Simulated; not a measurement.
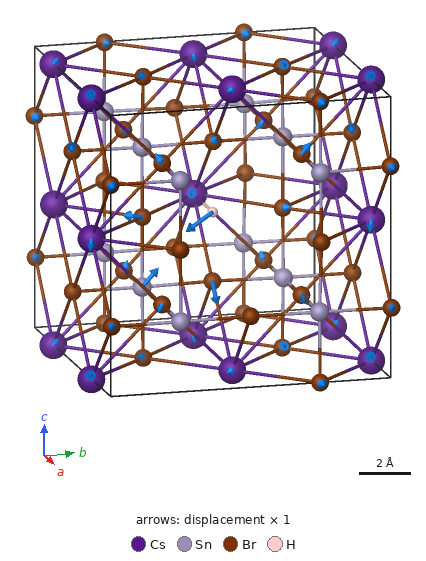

This is a relaxation of a defect cell of composition Cs7Sn8Br24H (cell charge −2). The starting structure is drawn; blue arrows show the displacements, at their true length.

The picture is a ball-and-stick view of the cell of the calculation (origin shifted), seen slightly off an axis.

Method: DFT, PBEsol, PAW, plane waves.

Input
```yaml
crystal:
  lattice:
    - [11.500000, 0.000000, 0.000000]
    - [0.000000, 11.500000, 0.000000]
    - [0.000000, 0.000000, 11.500000]
  atoms:
    - { symbol: Cs, position: [0.999074, 0.999401, 0.998013] }
    - { symbol: Cs, position: [0.000124, 0.001575, 0.498985] }
    - { symbol: Cs, position: [0.001072, 0.499707, 0.000995] }
    - { symbol: Cs, position: [0.999286, 0.500484, 0.503446] }
    - { symbol: Cs, position: [0.497759, 0.999701, 0.999277] }
    - { symbol: Cs, position: [0.499432, 0.999486, 0.500439] }
    - { symbol: Cs, position: [0.498847, 0.502885, 0.998208] }
    - { symbol: Sn, position: [0.249824, 0.248243, 0.249824] }
    - { symbol: Sn, position: [0.251378, 0.247508, 0.747972] }
    - { symbol: Sn, position: [0.250128, 0.752724, 0.250063] }
    - { symbol: Sn, position: [0.247400, 0.751632, 0.750371] }
    - { symbol: Sn, position: [0.751263, 0.249815, 0.249724] }
    - { symbol: Sn, position: [0.746885, 0.249899, 0.750946] }
    - { symbol: Sn, position: [0.749305, 0.746649, 0.250776] }
    - { symbol: Sn, position: [0.751738, 0.750011, 0.746673] }
    - { symbol: Br, position: [0.248581, 0.252511, 0.997414] }
    - { symbol: Br, position: [0.253118, 0.248246, 0.500243] }
    - { symbol: Br, position: [0.249885, 0.749292, 0.000737] }
    - { symbol: Br, position: [0.249473, 0.751079, 0.498087] }
    - { symbol: Br, position: [0.752746, 0.249674, 0.998438] }
    - { symbol: Br, position: [0.747793, 0.250055, 0.504249] }
    - { symbol: Br, position: [0.751670, 0.747963, 0.000210] }
    - { symbol: Br, position: [0.751475, 0.753029, 0.499438] }
    - { symbol: Br, position: [0.002046, 0.250844, 0.246816] }
    - { symbol: Br, position: [0.996865, 0.250414, 0.747707] }
    - { symbol: Br, position: [0.002313, 0.749687, 0.250986] }
    - { symbol: Br, position: [0.002785, 0.749840, 0.749033] }
    - { symbol: Br, position: [0.499792, 0.251502, 0.249166] }
    - { symbol: Br, position: [0.496600, 0.252808, 0.750967] }
    - { symbol: Br, position: [0.503003, 0.748912, 0.250520] }
    - { symbol: Br, position: [0.500885, 0.750251, 0.751322] }
    - { symbol: Br, position: [0.249633, 0.000353, 0.250084] }
    - { symbol: Br, position: [0.251391, 0.998548, 0.750121] }
    - { symbol: Br, position: [0.248368, 0.499939, 0.253991] }
    - { symbol: Br, position: [0.251266, 0.501627, 0.751914] }
    - { symbol: Br, position: [0.750304, 0.003599, 0.248733] }
    - { symbol: Br, position: [0.748712, 0.000080, 0.752363] }
    - { symbol: Br, position: [0.749292, 0.500450, 0.251754] }
    - { symbol: Br, position: [0.752916, 0.499693, 0.748416] }
    - { symbol: H, position: [0.248366, 0.500896, 0.499418] }
  symmetry: { detect: false }
kpoints:
  mp_grid: { grid: [1, 1, 1], shift: [0.25, 0.25, 0.25] }
hamiltonian:
  xc: pbesol
total_charge: -2
scf:
  occupations: { method: fermi_dirac, width: 0.01 }
relax:
  f_tol: 0.03
  max_steps: 80
  escape_saddle: false
  adjacent_minimum: "off"
output:
  forces: true
  eigenvalues: true
  populations: true
  charged_corrections: { epsilon: 30 }
```

Command:
```bash
dft run in.yaml --threads 7 --pin off --max-ram 13300MiB --runs-dir r --events-out ev --progress --plain
```

Which element moves most?

Answer. Hydrogen: up to 1.44 Å, against 1.03 Å for tin.

What did the optimiser do to the structure, and how much energy did it gain?

Answer. Over 19 geometry steps the energy falls by 3.124 eV per cell of the calculation. The largest force component goes from 0.57 to 0.018 eV/Å. The atom that moves furthest is H40 (1.44 Å along [−1 −2 −2]). By element the largest moves are H 1.44 Å, Sn 1.03 Å, Br 1.02 Å, Cs 0.75 Å. The cell doesn't change. Some distances before and after: Sn8–H40 4.084 → 1.828 Å, Cs4–Br17 4.115 → 5.314 Å, Cs4–Br34 4.054 → 5.190 Å, Cs5–Br37 4.049 → 5.091 Å. New near contacts form: Sn8–H40 (4.08 → 1.83 Å). Among the angles between lasting bonds that change: Br17–Sn8–Br34 89.1° → 156.6°, Sn8–Br17–Sn9 178.8° → 125.7°, Sn8–Br34–Sn10 178.0° → 125.5°.

Limits of the set-up: the cell is charged, on a uniform background, and energies carry no finite-size correction.

Timing: the PBEsol relaxation behind this (40 atoms in its input) took 3 min of wall time on 7 threads of Arm Neoverse V2. The host was shared, so the time is rough. The program was a development build.
